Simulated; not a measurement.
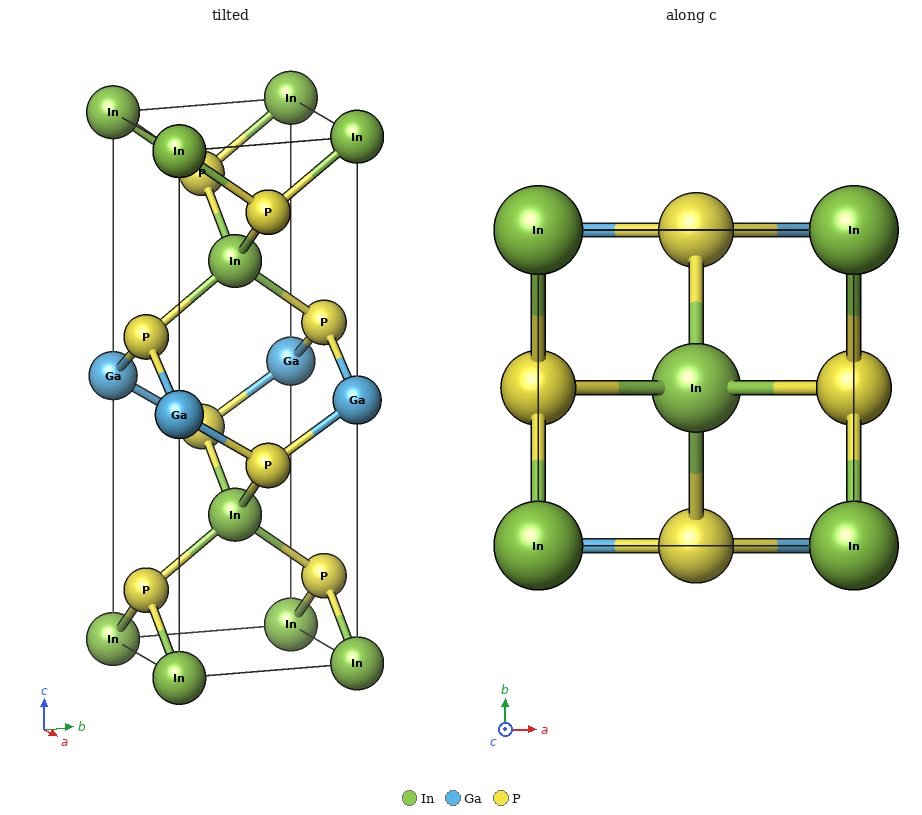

Ball-and-stick drawing of the structure, looking slightly off an axis and along the c axis. Lines trace the edges of the conventional unit cell. Cell: a = 4.13 Å, b = 4.13 Å, c = 11.74 Å, α = 90.00°, β = 90.00°, γ = 90.00°.

The structure comes from a structure type filled with these elements by a generator (whether the compound takes this form wasn't checked). Earlier steps of the study, as a rule a relaxation of our own, may have changed the cell and positions, so they can lie some per cent off the listed ones. An electronic-structure calculation with the program was run on it.

**Describe the crystal.**

The stoichiometry is In$_{3}$GaP$_{4}$. It is primitive tetragonal, space group P-4m2 (No. 115). It has 8 atoms to the cell (3 In, 1 Ga, 4 P). Each In atom has four P in a tetrahedral arrangement at about 2.6 Å around it. About every Ga there are four P in a distorted tetrahedral arrangement at about 2.4 Å. P takes two kinds of site: 2g with four In in a tetrahedral arrangement at about 2.6 Å; 2g with two In and two Ga in a tetrahedral arrangement (about 2.6 Å to In, 2.4 Å to Ga). The bonds build a three-dimensional framework.

Computational set-up: unnamed code, DFT PBE, scalar-relativistic, plane waves, PAW, plane waves up to 420 eV, k-points on a 10×10×4 grid, Gaussian smearing of 0.02 eV, no spin polarisation.

**Does it come out as a metal, or with a gap?**

A semiconductor at this level, with a gap of 0.57 eV, direct.

**What are the atomic charges by Bader's partition?**

In +0.88 e; Ga +0.84 e; P -0.89 to -0.85 e.

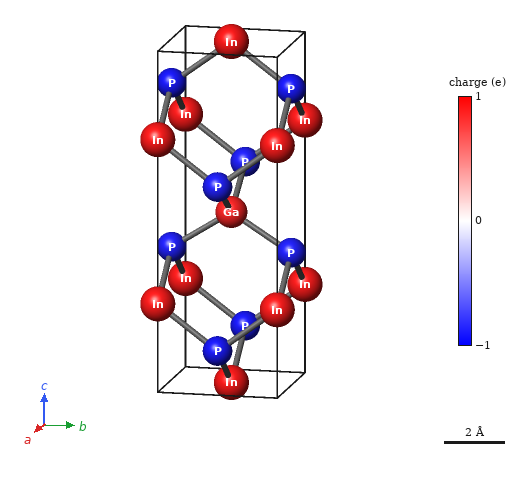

The atoms coloured by those charges. The run's cell of 8 atoms is drawn, so axes and origin can differ from the first picture.

**Is this the optimised geometry for these settings?**

Yes. All forces vanish to within 0.01 eV/Å. The pressure is 0.0 GPa, close to zero.

Run time: the PBE single point behind this (8 atoms in its input) took 1.8 min (wall time) on 4 threads of Arm Neoverse V2, with a peak memory of 1.3 GiB. The command was `dft run input.yaml --threads 4 --pin off --max-ram 8192MiB --backend cpu --events-out ev --progress --plain --runs-dir out`. The host was shared, and the program was a development build.
